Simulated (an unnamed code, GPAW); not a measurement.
# Ballistic transport through a Ga chain with an H atom on top of one atom, from relaxation to T(E), part 4 of 4

Wanted: T(E) of a Ga chain with an H atom on top of one atom at a relaxed geometry in two programs, beside the unrelaxed structure.

GPAW 26.7.0 and the unnamed code; unnamed-code plane waves; relaxation of the junction with the lead ends held (the session's first sound run).

So far. Step 7 (RPBE in the dzp basis: xc = "RPBE"): The conductance, 1.13 G₀, lies 1.2 % below that of the dzp run. Step 8 (The structure as built: geometry = "as built"): The conductance, 2.12 G₀, lies 85 % above that of the dzp run.

## 10. Comparison

The curves are compared point by point over the common energies.

This step: comparison of transmission over codes, levels and geometry (GPAW 26.7.0).

Ladder, by row:

```
    step    code  T at the Fermi level (sum over the listed spins)  conductance (G0)  r.m.s. T(E) from the first  wall time (s)  peak memory (GiB)  threads
  pw-pbe  unnamed                                             1.15             1.147                           0           54.3              2.713        4
     dzp    GPAW                                             1.151             1.147                     0.07211              -                  -        1
     szp    GPAW                                              1.16             1.156                     0.07582              -                  -        1
      sz    GPAW                                             1.161             1.157                      0.1093              -                  -        1
dzp-RPBE    GPAW                                             1.138             1.133                      0.1799              -                  -        1
 asbuilt    GPAW                                             2.118             2.117                      0.5072              -                  -        1
```

The transmission, zone mean, sum over the listed spins by energy, zero at the Fermi level:

```
energy (eV)   pw-pbe      dzp      szp       sz  dzp-RPBE  asbuilt
    -2.0000  0.00662  0.00523  0.00181   8.9e-4   0.00273   0.0288
    -1.7500  0.00513  0.00863  0.00787  0.00254    0.0269   0.0211
    -1.5000        0   5.5e-5   3.3e-7   1.7e-5     0.995   4.0e-6
    -1.3750    0.548    0.658    0.488    0.568     0.624    0.567
    -1.2500    0.392    0.423    0.454    0.472     0.387    0.632
    -1.0000    0.285    0.305    0.387    0.419     0.293    0.802
    -0.7500    0.415    0.442    0.541    0.609     0.443    0.905
    -0.5500    0.965    0.975    0.983    0.998     0.986    0.952
    -0.5000    0.970    0.959    0.969    0.928     0.936    0.961
    -0.2500    0.407    0.410    0.246    0.260     0.417     1.94
     0.0000     1.15     1.15     1.16     1.16      1.14     2.12
     0.2500     1.37     1.37     1.41     1.40      1.35     2.10
     0.5000     1.55     1.55     1.61     1.60      1.53     2.11
     0.7500     1.74     1.74     1.81     1.79      1.71     2.17
     1.0000     1.97     1.97     2.03     2.00      1.94     2.21
     1.2500     2.15     2.16     2.19     2.16      2.14     2.24
     1.4000     2.18     2.21     2.21     2.19      2.19     2.25
     1.4250     2.17     2.21     2.22     2.19      2.19     2.25
     1.4500     2.17     2.21     2.22     2.19      2.19     2.26
     1.5000     2.16     2.21     2.21     2.19      2.19     2.26
     1.7500     2.04     2.13     2.14     2.13      2.11     2.27
     2.0000     1.80     1.97     2.00     2.00      1.95     2.29
```

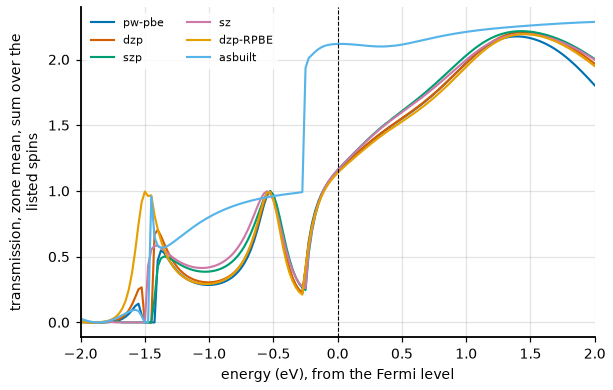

Transmission, zone mean, sum over the listed spins against energy.

## 11. A varied run

One more run, with changed settings.

This step: GPAW LCAO, PAW setups; Landauer transmission from Green's functions with principal layers (ASE), zero bias (GPAW 26.7.0).

File run.py:

```python
import json
import numpy as np
from ase import Atoms
from ase.transport.calculators import TransportCalculator
from gpaw import GPAW, FermiDirac
from gpaw.lcao.tools import get_lcao_hamiltonian
from scipy.linalg import eigh

# The junction with lead layers at both ends, along the third cell vector
device = Atoms(
    ['Ga', 'Ga', 'Ga', 'Ga', 'Ga', 'Ga', 'Ga', 'H', 'Ga', 'Ga', 'Ga', 'Ga', 'Ga', 'Ga'],
    positions=[
        [4.50000, 4.50000, 1.27500],
        [4.50000, 4.50000, 3.82500],
        [4.50000, 4.50000, 6.37500],
        [4.50000, 4.50000, 8.92500],
        [4.00477, 3.61224, 11.40337],
        [4.32785, 4.48221, 14.01966],
        [4.62663, 4.02112, 16.58332],
        [6.22646, 4.38210, 16.57344],
        [4.32590, 4.47844, 19.14875],
        [3.88119, 3.67751, 21.76036],
        [4.50000, 4.50000, 24.22500],
        [4.50000, 4.50000, 26.77500],
        [4.50000, 4.50000, 29.32500],
        [4.50000, 4.50000, 31.87500]],
    cell=[[9.0, 0.0, 0.0], [0.0, 9.0, 0.0], [0.0, 0.0, 33.15]],
    pbc=True)

# One principal layer of the lead: the first 3 atoms of the device
lead = Atoms(
    ['Ga', 'Ga', 'Ga'],
    positions=[
        [4.50000, 4.50000, 1.27500],
        [4.50000, 4.50000, 3.82500],
        [4.50000, 4.50000, 6.37500]],
    cell=[[9.0, 0.0, 0.0], [0.0, 9.0, 0.0], [0.0, 0.0, 7.65]],
    pbc=True)

settings = dict(mode='lcao', basis='dzp', xc='PBE', h=0.5,
                occupations=FermiDirac(0.1), maxiter=50,
                mixer=dict(beta=0.1, nmaxold=8, weight=100.0),
                convergence=dict(density=0.0001))
energies = np.arange(-2, 2 + 1e-9, 0.025)
eta = 0.0001
n1, n2 = 1, 1
# k and -k transmit alike, so half of the mesh across the current serves
mesh = [(i, j) for i in range(n1) for j in range(n2) if (i, j) <= (-i % n1, -j % n2)]
weights = np.array([1 if (i, j) == (-i % n1, -j % n2) else 2 for i, j in mesh]) / (n1 * n2)

# [... helper functions left out ...]
fermi_lead = ground_state(lead, (1, 1, 15), 'lead.txt')
fermi_device = ground_state(device, (1, 1, 3), 'device.txt')
# [... loop over the mesh left out, but for ...]
        # Shift the lead onto the potential of the device's first layer
        shift = ((H[:, 0, 0] - H0[:, 0, 0]) / S0[0, 0]).real.mean()
# [...]
kT = 8.617333e-5 * 300
bias = [0.1, 0.2, 0.5, 1.0, 1.5, 2.0]
# [... integrals and printing left out ...]
```

On the command line:

```bash
> OMP_NUM_THREADS=1 OPENBLAS_NUM_THREADS=1 python run.py
```

The log of the run:

```text
basis functions: device 174, principal layer 39
Fermi level: lead -2.8499 eV, device -2.7745 eV; lead shifted by -0.0046 eV
largest coupling past the next layer 5.93e-05 eV, largest misfit of the first layer 0.030 eV
  E-E_F (eV)   T (one spin)  [channel counts left out]
    -2.000    6.7092e-03
    -1.975    5.1378e-03
    -1.950    3.6737e-03
    -1.925    2.3578e-03
    -1.900    1.2485e-03
    -1.875    4.2932e-04
    -1.850    1.9721e-05
    -1.825    1.9171e-04
    -1.800    1.1948e-03
    -1.775    3.3949e-03
    -1.750    7.3337e-03
    -1.725    1.3824e-02
    -1.700    2.4097e-02
    -1.675    4.0038e-02
    -1.650    6.4536e-02
    -1.625    1.0196e-01
[...]
1.825    2.0772e+00
     1.850    2.0620e+00
     1.875    2.0461e+00
     1.900    2.0295e+00
     1.925    2.0123e+00
     1.950    1.9946e+00
     1.975    1.9765e+00
     2.000    1.9579e+00
conductance at 300 K: 1.1416 G0 a cell; thermopower -7.229 uV/K
current from the zero-bias T(E) at 0.1 V: 8.8314 uA
current from the zero-bias T(E) at 0.2 V: 17.572 uA
current from the zero-bias T(E) at 0.5 V: 41.574 uA
current from the zero-bias T(E) at 1.0 V: 79.616 uA
current from the zero-bias T(E) at 1.5 V: 125.13 uA
current from the zero-bias T(E) at 2.0 V: 167.47 uA
```

The run finished. A setting was moved off its sound value on purpose, so it serves as a test and not as the result.

The fault put into the input: a grid far too coarse (h = 0.5).

The two runs compared:

```
                                           quantity    this run   sound run  difference
                                   conductance (G₀)      1.1416      1.1470    -0.00538
                                 thermopower (μV/K)     -7.2294     -7.1808     -0.0485
largest coupling past the next principal layer (eV)    5.929e-5    6.030e-5     -1.0e-6
   largest misfit of the first principal layer (eV)    0.029579    0.022911     0.00667
                    shift that aligns the lead (eV)  -0.0046054  -0.0048189      2.1e-4
         transmission at the Fermi level (one spin)      1.1461      1.1513    -0.00513
```

## 12. What came out

```yaml
conductance: 1.15 G₀
transmission_at_the_fermi_level_mean_of_the_spins: 1.15
thermopower: -7.18 μV/K
```

**Reading.** In the dzp basis the junction conducts 1.15 G₀ at 300 K, with T = 1.15 a spin at the Fermi level; the sz basis reaches that conductance within 10 %. Relaxation moved atoms by up to 1.0 Å and took the conductance from 2.12 to 1.15 G₀, as a ratio a larger change than the step from dzp to the minimal basis. Plane waves (PBE) give T = 1.15 there. At the Fermi level the three most open eigenchannels pass 0.99, 0.15 and 0.010. The negative thermopower says that the thermally weighted transmission is larger above the Fermi level, as for electron-like transport. Measured against the first run (pw-pbe), the nearest curve is that of dzp (r.m.s. 0.072) and the farthest that of asbuilt (0.51). On a shared host, the plane-wave run used 4 threads. The leads kept an estimated spacing and the cell its length, so the junction may be under some tension or compression. An evenly spaced straight chain is an idealisation: free chains tend to dimerise, zigzag or, where a band edge lies near the Fermi level, turn magnetic. The currents use the zero-bias T(E) throughout, which holds only while the bias is small against the distance to the nearest feature.

[Logs are printed without paths, hosts, clocks, repeated set-up lines and the standing remarks that a program may print on its own settings, such as how far it seeks lower states.]

[Hosts, paths, dates, database ids (printed as entryN), source tags and the programs' standing remarks are cut or masked in the printed files.]
